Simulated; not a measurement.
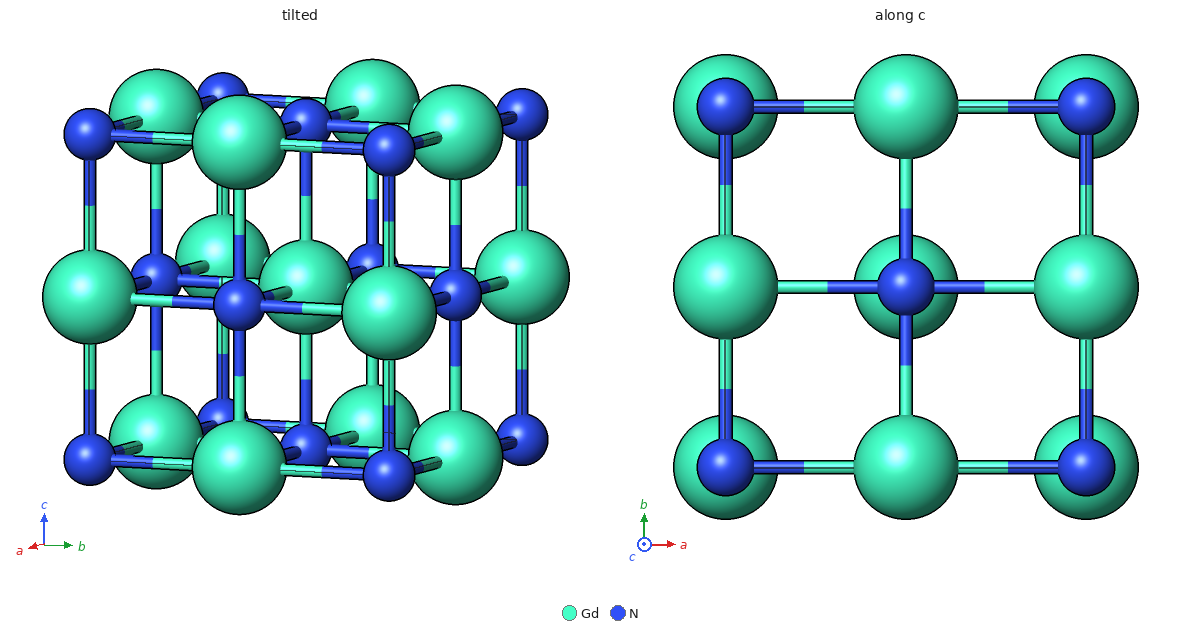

Drawn in the ball-and-stick manner and seen slightly off an axis and along the c axis. The edges of the conventional unit cell are marked.

GdN, rock salt (NaCl type), space group Fm-3m (No. 225), a = 4.986 Å, b = 4.986 Å, c = 4.986 Å, α = 90.00°, β = 90.00°, γ = 90.00°. The structure was taken from a structure type known for this compound. Earlier steps of the study, as a rule a relaxation of our own, may have changed the cell and positions, so they can lie some per cent off the listed ones. It was the input of a calculation with the program.

This one geometry was computed with an electronic-structure code (DFT, plane waves, PAW) at five levels of theory: LDA, PBE with spin-orbit coupling, PBE, r2SCAN and PBEsol.

Which level gives the highest pressure at this volume, and what does that say about its equilibrium volume?

Answer. Highest: PBE with spin-orbit coupling (-0.4 GPa) and PBE (-0.1 GPa), which points to the largest equilibrium volume. Lowest, with the smallest volume: LDA (-9.5 GPa). Levels within 0.5 GPa of each other can't be told apart.

How does the band gap change with the level of theory?

Answer. All levels give a metal.

Collect the results in a table.

Answer.
| level | cutoff (eV) | k-mesh of the run's cell | gap (eV) | pressure (GPa) | absolute moment (μB/atom) |
| --- | --- | --- | --- | --- | --- |
| LDA | 420 | 12×12×12 | metal | -9.5 | 3.58 |
| PBE with spin-orbit coupling | 420 | 12×12×12 | metal | -0.4 | 3.57 |
| PBE | 420 | 12×12×12 | metal | -0.1 | 3.60 |
| r2SCAN | 500 | 12×12×12 | metal | -1.1 | 3.64 |
| PBEsol | 420 | 12×12×12 | metal | -5.6 | 3.60 |

Gaps are taken on the k-mesh, the band path or extra points of each run.

Wall times with 2 atoms in the input: PBEsol single point, 4.3 s; LDA single point, 4.9 s; PBE single point, 8.9 s; r2SCAN single point, 11 s; PBE single point with spin-orbit coupling, 55 s. They ran on 2 threads of Intel Xeon Platinum 8259CL (Skylake/Cascade Lake). Launch command: `dft run input.yaml --threads 2 --pin off --max-ram 3072MiB --backend cpu --events-out ev --progress --plain --runs-dir out`. This isn't a like-for-like benchmark. The hosts were shared, and the program was a development build.
